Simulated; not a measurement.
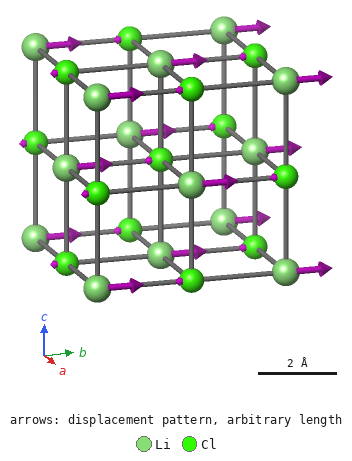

The lowest optical mode of a crystal of LiCl (a generated structure), space group Fm-3m (No. 225), at the zone centre. The purple arrows are the displacements of the atoms (eigenvector over the root of the mass), of arbitrary overall length and sign. A ball-and-stick model of the conventional cell (4 times the calculation's cell), seen slightly off an axis. Lengths and directions refer to the drawn axes.

Level of theory: DFT PBE, scalar-relativistic, plane waves, PAW.

The input:
```yaml
crystal:
  lattice:
    - [0.0, 2.5752183527, 2.5752183527]
    - [2.5752183527, 0.0, 2.5752183527]
    - [2.5752183527, 2.5752183527, 0.0]
  atoms:
    - { symbol: Li, position: [0.0, 0.0, 0.0] }
    - { symbol: Cl, position: [0.5, 0.5, 0.5] }
basis:
  ecutwfc: 420
kpoints:
  mp_grid: { grid: [8, 8, 8] }
hamiltonian:
  xc: pbe
scf:
  occupations: { method: fixed }
output:
  eigenvalues: true
phonons:
  method: dfpt
  dielectric: true
  rigid_motions: translations
  eigenvectors: true
  qmesh: [4, 4, 4]
  temperatures: { t_max: 1000, t_step: 100 }
  qpath:
    path:
      - [[0.0, 0.0, 0.0], [0.5, 0.0, 0.5], [0.625, 0.25, 0.625]]
      - [[0.375, 0.375, 0.75], [0.0, 0.0, 0.0], [0.5, 0.5, 0.5], [0.5, 0.25, 0.75], [0.5, 0.0, 0.5]]
    npoints: 8
```

Run as
```bash
dft run input.yaml --threads 1 --pin off --max-ram 2560MiB --backend cpu --events-out ev --progress --plain --runs-dir out
```

Frequencies are those without the non-analytic (LO–TO) term.

Question: Is this crystal at a minimum with respect to the drawn distortion?

Answer: Yes: this softest mode has a real frequency, and so have all others here. That speaks for this wave vector alone: the rest of the zone isn't judged here. This is the T₁u mode (triply degenerate; one member of the set is drawn) at 167 cm⁻¹, the only optical level, infrared-active by symmetry. The Li sublattice moves against the Cl sublattice, along b; it stretches short Cl–Li bonds (2.58 Å); the kinetic energy is shared as Li 84 %, Cl 16 %. Its infrared intensity is 17 (D/Å)²/amu for the set. The value is the transverse one; the longitudinal partner lies at 383 cm⁻¹.

Time and hardware: the PBE phonon run behind this took 2.2 min of wall time on one thread of Arm Neoverse V1, with a peak memory of 0.66 GiB. The host was shared with other jobs. The program was a development build.
